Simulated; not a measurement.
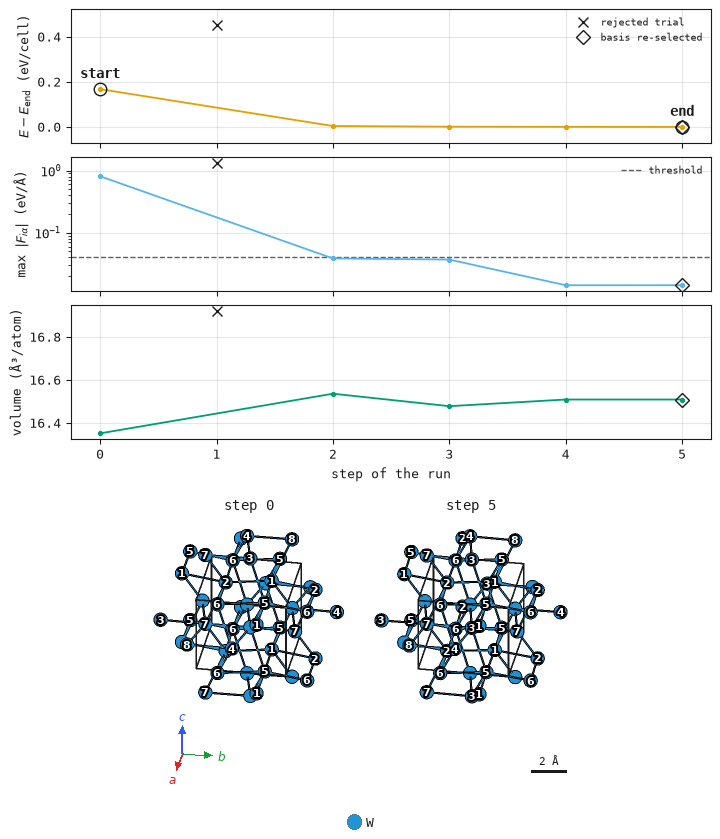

First and last geometry of a relaxation of solid W (a generated structure, set up in P4_2/mbc) (coarse preliminary run), with the history of the run. Style: ball-and-stick. Shown: the cell of the calculation, from a free direction.

These are results of DFT PBE, scalar-relativistic, plane waves, PAW, not measurements. Set-up: plane-wave cutoff 420 eV; k-point mesh 4 × 4 × 4; occupations gaussian; smearing width 0.1 eV; no spin polarisation; cell and atoms relaxed; force threshold 0.04 eV/Å; at most 70 steps.

Read the history and describe the run.

It converged. After 3 accepted moves (5 points after the start) the energy has fallen by 0.168 eV per cell of the calculation. The largest force component goes from 0.81 to 0.014 eV/Å. Pressure: 2.70 GPa at the start and −0.12 GPa at the end. The line search rejected the trial step at point 1 of the run, counted from 0. At 1 point the geometry stayed and the basis and grid were re-selected for the new cell (energy shift of 0.5 meV per cell of the calculation at most each time). The largest moves relative to the cell, 0.055 Å, are those of 8 atoms (W1, W2, W3, W4 and others). W4 goes along [−1 1 0]. The volume changes by +1.0 %, with a = b 5.326 → 5.366 Å (+0.7 %), c 4.612 → 4.587 Å (−0.5 %). Some distances before and after: W1–W2 2.700 → 2.781 Å, W1–W7 3.301 → 3.227 Å, W1–W2 (another image) 2.777 → 2.704 Å, W1–W3 2.994 → 3.021 Å. Among the angles between lasting bonds that change: W3–W4–W8 104.5° → 100.9°, W3–W4–W3 153.1° → 156.1°, W3–W4–W8 75.9° → 78.7°. The space group stays P4_2/mbc (No. 135).

Cost: the PBE cell relaxation behind this (8 atoms in its input) took 76 s of wall time on one thread of Intel Xeon at 2.7 GHz, with a peak memory of 0.47 GiB. Launch command: `dft run input.yaml --threads 1 --pin off --max-ram 2560MiB --backend cpu --events-out ev --progress --plain --runs-dir out`. The host was shared with other jobs. The program was a development build.
